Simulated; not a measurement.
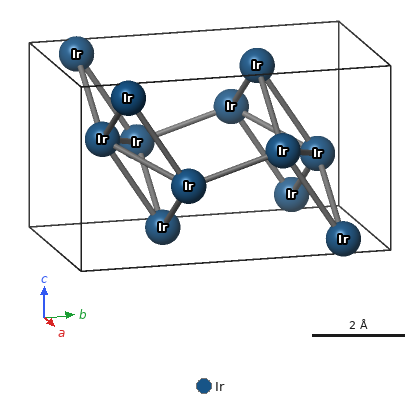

Fig. 1: The structure as given in the input (ball-and-stick view of the cell 2 times as large as that of the calculation, set on its symmetry axes, seen slightly off an axis).

Geometry relaxation, with input and output: Ir (part 1 of 2)

- system: Ir (Cmce, 4 atoms in the cell)
- method: DFT r2SCAN, scalar-relativistic, plane waves, PAW, no spin polarisation

The structure was made by swapping elements on the sites of another compound; it need not be a known phase. It belongs to a series of runs on one base structure; here: alpha-gallium type (Cmce, No. 64).

Input file:
```yaml
crystal:
  lattice:
    - [2.071124104, -3.5101712706, 0.0]
    - [2.071124104, 3.5101712706, 0.0]
    - [0.0, 0.0, 4.1477581044]
  atoms:
    - { symbol: Ir, position: [0.1525, 0.8475, 0.0785] }
    - { symbol: Ir, position: [0.6525, 0.3475, 0.4215] }
    - { symbol: Ir, position: [0.8475, 0.1525, 0.9215] }
    - { symbol: Ir, position: [0.3475, 0.6525, 0.5785] }
basis:
  ecutwfc: 500
kpoints:
  mp_grid: { grid: [6, 6, 4] }
hamiltonian:
  xc: r2scan
scf:
  occupations: { method: gaussian, width: 0.1 }
  lower_state_search: "off"
output:
  forces: true
  stress: true
  eigenvalues: true
relax:
  adjacent_minimum: "off"
  f_tol: 0.04
  max_steps: 70
  cell: { stress_tol: 0.4 }
```

Hardware: 1 thread of an Arm (aarch64) CPU, shared host.

The program's output:
```
Engine: dft, aarch64-unknown-linux-gnu
Pseudopotentials: kind: paw
Pseudopotential: Ir, paw, valence charge 17, recommended cutoff 500 eV (meta_gga), Ir.paw
Functional definition: r2SCAN
  parameter k0 = 0.174
  parameter k1 = 0.065
  parameter a1 = 4.9479
  exchange = r2scan_x(k0 = k0, k1 = k1, a1 = a1)
  correlation = r2scan_c
Crystal: 4 atoms, lattice volume = 60.308 Å³
Basis set: ecut = 500 eV, 1517 PW (Γ), exchange–correlation on 120×120×128 points (64 copies of the dense FFT grid, shifted against one another)
Bands: 41, of which v1, the nominal top of the filled ones, is band 34 counted from 1 (33 counted from 0)
Symmetry: 8 space group operations
Space group: Cmce (ITA 64), of the structure as read, at distance tolerance 3.9e-5 Å
k-points: 39 of 144
Non-local potential: Ir, projectors of the file, l = 0: 3, l = 1: 2, l = 2: 2, l = 3: 1
PAW form: soft (Blöchl's): semilocal exchange-correlation on the pseudo side does not see the compensation charge
PAW frozen core: Ir, regenerated for the run's functional (the file was generated under x = pbe(κ = 0.804, μ = 0.2195149727645171), c = pbe(β = 0.06672455060314922))
PAW one-centre angular grid: Ir, 590 points (default); XC on 160 Gauss nodes
Initial density: superposition of atomic densities (neutral atoms: chi_scale 0, normalization atom), corrected by the library's trained network
Initial wavefunctions: pseudopotential atomic-orbital guess
Functional: x = r2scan, c = r2scan; τ floored in thin density (d = 2e-4 eV/Å³)
SCF iter   1: F=-47791.191364 eV  HF=-47791.087861 eV  |F-HF|=1.04e-1  |Δ(HF+E_count)|=         —  Δρ=1.60e-2  dr2=8.28e-2  dr2_τ=2.28e-1  ethr=1.77e-3  ⟨swp⟩=6.0  Hψ=6013  notcnv=0
preconditioner: auto → Kerker (q_TF=auto, 2.783 Å⁻¹)  [metal: Δε(μ)=0.089 eV  Ē_g=7.653 eV  σ=0.100 eV  W_gap=0.45  n_scr=20 (ndim 8)  ℏωp=28.7 eV  f_vac=0.000  D(μ)=1.49/eV (n_scr^D=8)]
SCF iter   2: F=-47791.203246 eV  HF=-47791.204995 eV  |F-HF|=1.75e-3  |Δ(HF+E_count)|=   1.17e-1  Δρ=9.59e-3  dr2=3.50e-2  dr2_τ=2.08e-3  ethr=1.22e-4  ⟨swp⟩=2.4  Hψ=2756  notcnv=0  defer=44
SCF iter   3: F=-47791.211496 eV  HF=-47791.211047 eV  |F-HF|=4.50e-4  |Δ(HF+E_count)|=   6.05e-3  Δρ=1.73e-3  dr2=1.16e-3  dr2_τ=2.37e-4  ethr=5.15e-5  ⟨swp⟩=2.0  Hψ=2402  notcnv=0  defer=44
SCF iter   4: F=-47791.211634 eV  HF=-47791.211743 eV  |F-HF|=1.09e-4  |Δ(HF+E_count)|=   6.97e-4  Δρ=6.44e-4  dr2=3.74e-4  dr2_τ=4.48e-5  ethr=1.71e-6  ⟨swp⟩=2.0  Hψ=2395  notcnv=0  defer=44
SCF iter   5: F=-47791.211728 eV  HF=-47791.211740 eV  |F-HF|=1.25e-5  |Δ(HF+E_count)|=   2.86e-6  Δρ=2.23e-4  dr2=4.58e-5  dr2_τ=1.50e-6  ethr=5.50e-7  ⟨swp⟩=2.0  Hψ=2349  notcnv=0  defer=44
SCF iter   6: F=-47791.211737 eV  HF=-47791.211736 eV  |F-HF|=6.47e-7  |Δ(HF+E_count)|=   4.25e-6  Δρ=3.96e-5  dr2=7.75e-7  dr2_τ=5.78e-8  ethr=6.73e-8  ⟨swp⟩=2.0  Hψ=2239  notcnv=0  defer=44
SCF iter   7: F=-47791.211737 eV  HF=-47791.211737 eV  |F-HF|=2.75e-8  |Δ(HF+E_count)|=   8.29e-7  Δρ=9.61e-6  dr2=4.82e-8  dr2_τ=4.50e-9  ethr=1.47e-10  ⟨swp⟩=9.9  Hψ=7444  notcnv=0
SCF 1 converged in 7 iterations: F = -47791.211737 eV  dr2 = 4.82e-8
  greatest PAW one-centre occupation: 1.002 electrons in one spin orbital (limit 2), on the Ir atom at site 2 (counted from 0), in its partial waves of l = 1
relax step   1: F+E_penalty+E_count = -47791.21173686 eV  Δ(F+E_penalty+E_count) = +0.000e0 eV  max|allowed force component| = 8.515e-1 eV/Å  Δτ_max = 0.0000 Å  P = +50.078 GPa  Ω = 60.308 Å³  (7 SCF iters, dr2 threshold 1.00e-7 eV, accepted)
Crystal: 4 atoms, lattice volume = 68.151 Å³
Basis set: ecut = 500 eV, 1725 PW (Γ), exchange–correlation on 120×120×128 points (64 copies of the dense FFT grid, shifted against one another)
Initial density: handed on by an earlier stage of this run
Initial wavefunctions: those handed on with the density
iter 1 solved again at ethr=6.76e-5 eV; its pass at ethr=3.10e-3 eV (dr2=4.60e-2 eV) is discarded
SCF iter   1: F=-47792.376089 eV  HF=-47790.440904 eV  |F-HF|=1.94e0  |Δ(HF+E_count)|=         —  Δρ=1.05e-2  dr2=4.85e-2  dr2_τ=2.69e0  ethr=6.76e-5  ⟨swp⟩=2.2  Hψ=7702  notcnv=0
preconditioner: auto → Kerker (q_TF=auto, 2.727 Å⁻¹)  [metal: Δε(μ)=0.084 eV  Ē_g=6.489 eV  σ=0.100 eV  W_gap=0.42  n_scr=20 (ndim 8)  ℏωp=27.0 eV  f_vac=0.001  D(μ)=1.60/eV (n_scr^D=8)]
SCF iter   2: F=-47792.439409 eV  HF=-47792.459235 eV  |F-HF|=1.98e-2  |Δ(HF+E_count)|=    2.02e0  Δρ=6.71e-3  dr2=3.46e-2  dr2_τ=1.00e-2  ethr=6.76e-5  ⟨swp⟩=2.3  Hψ=3368  notcnv=0
SCF iter   3: F=-47792.447618 eV  HF=-47792.454641 eV  |F-HF|=7.02e-3  |Δ(HF+E_count)|=   4.59e-3  Δρ=4.49e-3  dr2=1.60e-2  dr2_τ=7.86e-4  ethr=5.09e-5  ⟨swp⟩=1.0  Hψ=2003  notcnv=0
SCF iter   4: F=-47792.452761 eV  HF=-47792.452803 eV  |F-HF|=4.17e-5  |Δ(HF+E_count)|=   1.84e-3  Δρ=1.73e-3  dr2=2.21e-3  dr2_τ=5.00e-5  ethr=2.35e-5  ⟨swp⟩=2.0  Hψ=2362  notcnv=0
SCF iter   5: F=-47792.452017 eV  HF=-47792.453674 eV  |F-HF|=1.66e-3  |Δ(HF+E_count)|=   8.71e-4  Δρ=1.83e-3  dr2=2.32e-3  dr2_τ=2.93e-4  ethr=3.25e-6  ⟨swp⟩=2.5  Hψ=2916  notcnv=0
SCF iter   6: F=-47792.452777 eV  HF=-47792.453180 eV  |F-HF|=4.03e-4  |Δ(HF+E_count)|=   4.94e-4  Δρ=9.52e-4  dr2=5.91e-4  dr2_τ=4.56e-5  ethr=3.25e-6  ⟨swp⟩=2.4  Hψ=2348  notcnv=0
SCF iter   7: F=-47792.452997 eV  HF=-47792.453034 eV  |F-HF|=3.64e-5  |Δ(HF+E_count)|=   1.46e-4  Δρ=2.76e-4  dr2=5.35e-5  dr2_τ=4.11e-6  ethr=8.69e-7  ⟨swp⟩=2.1  Hψ=2407  notcnv=0
SCF iter   8: F=-47792.453019 eV  HF=-47792.453023 eV  |F-HF|=3.29e-6  |Δ(HF+E_count)|=   1.11e-5  Δρ=8.30e-5  dr2=4.76e-6  dr2_τ=4.67e-7  ethr=7.87e-8  ⟨swp⟩=2.0  Hψ=2199  notcnv=0
SCF iter   9: F=-47792.453021 eV  HF=-47792.453021 eV  |F-HF|=1.06e-7  |Δ(HF+E_count)|=   1.19e-6  Δρ=1.54e-5  dr2=1.58e-7  dr2_τ=1.49e-8  ethr=5.88e-10  ⟨swp⟩=6.4  Hψ=7043  notcnv=0
SCF 2 converged in 9 iterations: F = -47792.453021 eV  dr2 = 1.58e-7
  greatest PAW one-centre occupation: 1.000 electrons in one spin orbital (limit 2), on the Ir atom at site 3 (counted from 0), in its partial waves of l = 1
relax step   2: F+E_penalty+E_count = -47792.45302127 eV  Δ(F+E_penalty+E_count) = -1.241e0 eV  max|allowed force component| = 2.018e-1 eV/Å  Δτ_max = 0.0173 Å  P = +1.820 GPa  Ω = 68.151 Å³  energy of the carried Pulay correction = -5.825e-3 eV  (9 SCF iters, dr2 threshold 4.00e-7 eV, accepted)
Crystal: 4 atoms, lattice volume = 68.309 Å³
Basis set: ecut = 500 eV, 1729 PW (Γ), exchange–correlation on 120×120×128 points (64 copies of the dense FFT grid, shifted against one another)
iter 1 solved again at ethr=6.76e-6 eV; its pass at ethr=3.10e-3 eV (dr2=4.60e-3 eV) is discarded
SCF iter   1: F=-47792.490447 eV  HF=-47792.311136 eV  |F-HF|=1.79e-1  |Δ(HF+E_count)|=         —  Δρ=4.29e-3  dr2=5.01e-3  dr2_τ=5.13e-1  ethr=6.76e-6  ⟨swp⟩=1.9  Hψ=7950  notcnv=0
preconditioner: auto → Kerker (q_TF=auto, 2.726 Å⁻¹)  [metal: Δε(μ)=0.082 eV  Ē_g=6.559 eV  σ=0.100 eV  W_gap=0.42  n_scr=20 (ndim 8)  ℏωp=27.0 eV  f_vac=0.000  D(μ)=1.46/eV (n_scr^D=8)]
SCF iter   2: F=-47792.501514 eV  HF=-47792.500813 eV  |F-HF|=7.00e-4  |Δ(HF+E_count)|=   1.90e-1  Δρ=2.30e-3  dr2=1.39e-3  dr2_τ=3.27e-4  ethr=6.76e-6  ⟨swp⟩=2.4  Hψ=3370  notcnv=0
SCF iter   3: F=-47792.501669 eV  HF=-47792.501397 eV  |F-HF|=2.73e-4  |Δ(HF+E_count)|=   5.83e-4  Δρ=1.38e-3  dr2=5.57e-4  dr2_τ=7.37e-5  ethr=2.04e-6  ⟨swp⟩=1.0  Hψ=1755  notcnv=0
SCF iter   4: F=-47792.501759 eV  HF=-47792.501753 eV  |F-HF|=6.01e-6  |Δ(HF+E_count)|=   3.57e-4  Δρ=1.73e-4  dr2=1.41e-5  dr2_τ=1.30e-6  ethr=8.20e-7  ⟨swp⟩=2.0  Hψ=2456  notcnv=0
SCF iter   5: F=-47792.501762 eV  HF=-47792.501761 eV  |F-HF|=7.79e-7  |Δ(HF+E_count)|=   7.58e-6  Δρ=6.51e-5  dr2=2.56e-6  dr2_τ=1.24e-7  ethr=2.07e-8  ⟨swp⟩=2.0  Hψ=2268  notcnv=0
SCF iter   6: F=-47792.501762 eV  HF=-47792.501762 eV  |F-HF|=2.06e-8  |Δ(HF+E_count)|=   1.18e-6  Δρ=2.43e-5  dr2=3.88e-7  dr2_τ=1.59e-8  ethr=5.88e-10  ⟨swp⟩=3.2  Hψ=6525  notcnv=0
SCF 3 converged in 6 iterations: F = -47792.501762 eV  dr2 = 3.88e-7
relax step   3: F+E_penalty+E_count = -47792.50176216 eV  Δ(F+E_penalty+E_count) = -4.874e-2 eV  max|allowed force component| = 1.347e-1 eV/Å  Δτ_max = 0.0229 Å  P = +0.314 GPa  Ω = 68.309 Å³  energy of the carried Pulay correction = -5.935e-3 eV  (6 SCF iters, dr2 threshold 4.00e-7 eV, accepted)
Crystal: 4 atoms, lattice volume = 68.286 Å³
Basis set: ecut = 500 eV, 1721 PW (Γ), exchange–correlation on 120×120×128 points (64 copies of the dense FFT grid, shifted against one another)
iter 1 solved again at ethr=5.39e-6 eV; its pass at ethr=3.10e-3 eV (dr2=3.67e-3 eV) is discarded
SCF iter   1: F=-47792.509555 eV  HF=-47792.387181 eV  |F-HF|=1.22e-1  |Δ(HF+E_count)|=         —  Δρ=3.55e-3  dr2=3.64e-3  dr2_τ=3.67e-1  ethr=5.39e-6  ⟨swp⟩=2.0  Hψ=7834  notcnv=0
preconditioner: auto → Kerker (q_TF=auto, 2.726 Å⁻¹)  [metal: Δε(μ)=0.065 eV  Ē_g=6.559 eV  σ=0.100 eV  W_gap=0.33  n_scr=20 (ndim 8)  ℏωp=27.0 eV  f_vac=0.000  D(μ)=1.79/eV (n_scr^D=8)]
SCF iter   2: F=-47792.516602 eV  HF=-47792.516095 eV  |F-HF|=5.08e-4  |Δ(HF+E_count)|=   1.29e-1  Δρ=1.96e-3  dr2=1.01e-3  dr2_τ=1.85e-4  ethr=5.35e-6  ⟨swp⟩=2.2  Hψ=3151  notcnv=0
SCF iter   3: F=-47792.516709 eV  HF=-47792.516524 eV  |F-HF|=1.85e-4  |Δ(HF+E_count)|=   4.29e-4  Δρ=1.16e-3  dr2=3.97e-4  dr2_τ=4.84e-5  ethr=1.49e-6  ⟨swp⟩=1.0  Hψ=1755  notcnv=0
SCF iter   4: F=-47792.516777 eV  HF=-47792.516773 eV  |F-HF|=4.34e-6  |Δ(HF+E_count)|=   2.49e-4  Δρ=1.43e-4  dr2=8.35e-6  dr2_τ=6.87e-7  ethr=5.84e-7  ⟨swp⟩=2.0  Hψ=2301  notcnv=0
SCF iter   5: F=-47792.516779 eV  HF=-47792.516778 eV  |F-HF|=4.43e-7  |Δ(HF+E_count)|=   5.53e-6  Δρ=5.08e-5  dr2=1.33e-6  dr2_τ=8.37e-8  ethr=1.23e-8  ⟨swp⟩=2.0  Hψ=2297  notcnv=0
SCF iter   6: F=-47792.516779 eV  HF=-47792.516779 eV  |F-HF|=4.99e-9  |Δ(HF+E_count)|=   6.73e-7  Δρ=2.09e-5  dr2=2.55e-7  dr2_τ=9.87e-9  ethr=5.88e-10  ⟨swp⟩=5.4  Hψ=6116  notcnv=0
SCF 4 converged in 6 iterations: F = -47792.516779 eV  dr2 = 2.55e-7
relax step   4: F+E_penalty+E_count = -47792.51677896 eV  Δ(F+E_penalty+E_count) = -1.502e-2 eV  max|allowed force component| = 1.182e-1 eV/Å  Δτ_max = 0.0200 Å  P = -0.214 GPa  Ω = 68.286 Å³  energy of the carried Pulay correction = -5.920e-3 eV  (6 SCF iters, dr2 threshold 4.00e-7 eV, accepted)
Crystal: 4 atoms, lattice volume = 67.529 Å³
Basis set: ecut = 500 eV, 1719 PW (Γ), exchange–correlation on 120×120×128 points (64 copies of the dense FFT grid, shifted against one another)
iter 1 solved again at ethr=6.86e-5 eV; its pass at ethr=3.10e-3 eV (dr2=4.66e-2 eV) is discarded
SCF iter   1: F=-47792.515232 eV  HF=-47791.036602 eV  |F-HF|=1.48e0  |Δ(HF+E_count)|=         —  Δρ=1.37e-2  dr2=4.76e-2  dr2_τ=7.23e0  ethr=6.86e-5  ⟨swp⟩=1.8  Hψ=8126  notcnv=0
preconditioner: auto → Kerker (q_TF=auto, 2.731 Å⁻¹)  [metal: Δε(μ)=0.026 eV  Ē_g=6.547 eV  σ=0.100 eV  W_gap=0.14  n_scr=20 (ndim 8)  ℏωp=27.1 eV  f_vac=0.000  D(μ)=4.07/eV (n_scr^D=38)]
SCF iter   2: F=-47792.598473 eV  HF=-47792.591257 eV  |F-HF|=7.22e-3  |Δ(HF+E_count)|=    1.55e0  Δρ=8.36e-3  dr2=1.64e-2  dr2_τ=3.00e-3  ethr=6.86e-5  ⟨swp⟩=2.0  Hψ=3355  notcnv=0
SCF iter   3: F=-47792.600651 eV  HF=-47792.597883 eV  |F-HF|=2.77e-3  |Δ(HF+E_count)|=   6.63e-3  Δρ=4.43e-3  dr2=5.11e-3  dr2_τ=6.54e-4  ethr=2.41e-5  ⟨swp⟩=1.3  Hψ=1994  notcnv=0
SCF iter   4: F=-47792.601525 eV  HF=-47792.601432 eV  |F-HF|=9.29e-5  |Δ(HF+E_count)|=   3.55e-3  Δρ=5.98e-4  dr2=1.45e-4  dr2_τ=2.37e-5  ethr=7.52e-6  ⟨swp⟩=2.0  Hψ=2450  notcnv=0
SCF iter   5: F=-47792.601551 eV  HF=-47792.601545 eV  |F-HF|=6.21e-6  |Δ(HF+E_count)|=   1.13e-4  Δρ=1.67e-4  dr2=1.30e-5  dr2_τ=1.03e-6  ethr=2.14e-7  ⟨swp⟩=2.0  Hψ=2292  notcnv=0
SCF iter   6: F=-47792.601554 eV  HF=-47792.601554 eV  |F-HF|=7.38e-8  |Δ(HF+E_count)|=   9.03e-6  Δρ=5.71e-5  dr2=1.74e-6  dr2_τ=1.52e-7  ethr=1.91e-8  ⟨swp⟩=2.0  Hψ=2324  notcnv=0
SCF iter   7: F=-47792.601554 eV  HF=-47792.601554 eV  |F-HF|=4.07e-8  |Δ(HF+E_count)|=   4.70e-7  Δρ=2.59e-5  dr2=3.83e-7  dr2_τ=2.10e-8  ethr=5.88e-10  ⟨swp⟩=5.4  Hψ=6093  notcnv=0
SCF 5 converged in 7 iterations: F = -47792.601554 eV  dr2 = 3.83e-7
relax step   5: F+E_penalty+E_count = -47792.60155415 eV  Δ(F+E_penalty+E_count) = -8.478e-2 eV  max|allowed force component| = 3.009e-1 eV/Å  Δτ_max = 0.0895 Å  P = -2.609 GPa  Ω = 67.529 Å³  energy of the carried Pulay correction = -5.389e-3 eV  (7 SCF iters, dr2 threshold 4.00e-7 eV, accepted)
Crystal: 4 atoms, lattice volume = 65.980 Å³
Basis set: ecut = 500 eV, 1647 PW (Γ), exchange–correlation on 120×120×128 points (64 copies of the dense FFT grid, shifted against one another)
iter 1 solved again at ethr=1.26e-4 eV; its pass at ethr=3.10e-3 eV (dr2=8.56e-2 eV) is discarded
SCF iter   1: F=-47792.883685 eV  HF=-47791.560768 eV  |F-HF|=1.32e0  |Δ(HF+E_count)|=         —  Δρ=1.64e-2  dr2=8.63e-2  dr2_τ=8.66e0  ethr=1.26e-4  ⟨swp⟩=1.1  Hψ=8023  notcnv=0
preconditioner: auto → Kerker (q_TF=auto, 2.742 Å⁻¹)  [metal: Δε(μ)=0.039 eV  Ē_g=6.638 eV  σ=0.100 eV  W_gap=0.22  n_scr=20 (ndim 8)  ℏωp=27.4 eV  f_vac=0.000  D(μ)=4.23/eV (n_scr^D=38)]
SCF iter   2: F=-47792.974434 eV  HF=-47792.967231 eV  |F-HF|=7.20e-3  |Δ(HF+E_count)|=    1.41e0  Δρ=8.95e-3  dr2=1.89e-2  dr2_τ=3.05e-3  ethr=1.26e-4  ⟨swp⟩=2.1  Hψ=3356  notcnv=0
SCF iter   3: F=-47792.977109 eV  HF=-47792.975396 eV  |F-HF|=1.71e-3  |Δ(HF+E_count)|=   8.17e-3  Δρ=3.78e-3  dr2=4.05e-3  dr2_τ=7.33e-4  ethr=2.78e-5  ⟨swp⟩=2.4  Hψ=2522  notcnv=0
SCF iter   4: F=-47792.977633 eV  HF=-47792.977612 eV  |F-HF|=2.15e-5  |Δ(HF+E_count)|=   2.22e-3  Δρ=6.06e-4  dr2=1.86e-4  dr2_τ=1.74e-5  ethr=5.96e-6  ⟨swp⟩=2.0  Hψ=2444  notcnv=0
SCF iter   5: F=-47792.977660 eV  HF=-47792.977661 eV  |F-HF|=1.13e-6  |Δ(HF+E_count)|=   4.96e-5  Δρ=2.17e-4  dr2=2.70e-5  dr2_τ=2.48e-6  ethr=2.74e-7  ⟨swp⟩=2.0  Hψ=2295  notcnv=0
SCF iter   6: F=-47792.977666 eV  HF=-47792.977666 eV  |F-HF|=9.34e-7  |Δ(HF+E_count)|=   5.15e-6  Δρ=9.51e-5  dr2=5.44e-6  dr2_τ=2.99e-7  ethr=3.97e-8  ⟨swp⟩=2.0  Hψ=2232  notcnv=0
SCF iter   7: F=-47792.977667 eV  HF=-47792.977667 eV  |F-HF|=1.79e-7  |Δ(HF+E_count)|=   3.63e-7  Δρ=4.20e-5  dr2=9.69e-7  dr2_τ=7.52e-8  ethr=8.00e-9  ⟨swp⟩=2.3  Hψ=2218  notcnv=0
SCF iter   8: F=-47792.977667 eV  HF=-47792.977667 eV  |F-HF|=2.13e-8  |Δ(HF+E_count)|=   5.38e-8  Δρ=1.35e-5  dr2=1.05e-7  dr2_τ=5.45e-9  ethr=5.88e-10  ⟨swp⟩=4.6  Hψ=5431  notcnv=0
SCF 6 converged in 8 iterations: F = -47792.977667 eV  dr2 = 1.05e-7
  greatest PAW one-centre occupation: 1.000 electrons in one spin orbital (limit 2), on the Ir atom at site 3 (counted from 0), in its partial waves of l = 0
relax step   6: F+E_penalty+E_count = -47792.97766685 eV  Δ(F+E_penalty+E_count) = -3.761e-1 eV  max|allowed force component| = 5.022e-1 eV/Å  Δτ_max = 0.1009 Å  P = -5.493 GPa  Ω = 65.980 Å³  energy of the carried Pulay correction = -4.285e-3 eV  (8 SCF iters, dr2 threshold 4.00e-7 eV, accepted)
Crystal: 4 atoms, lattice volume = 63.934 Å³
Basis set: ecut = 500 eV, 1607 PW (Γ), exchange–correlation on 120×120×128 points (64 copies of the dense FFT grid, shifted against one another)
iter 1 solved again at ethr=2.08e-4 eV; its pass at ethr=3.10e-3 eV (dr2=1.42e-1 eV) is discarded
```

Run time: the r2SCAN cell relaxation behind this (4 atoms in its input) needed 2.2 min (wall time) on one thread (processor not recorded). The program was a development build.
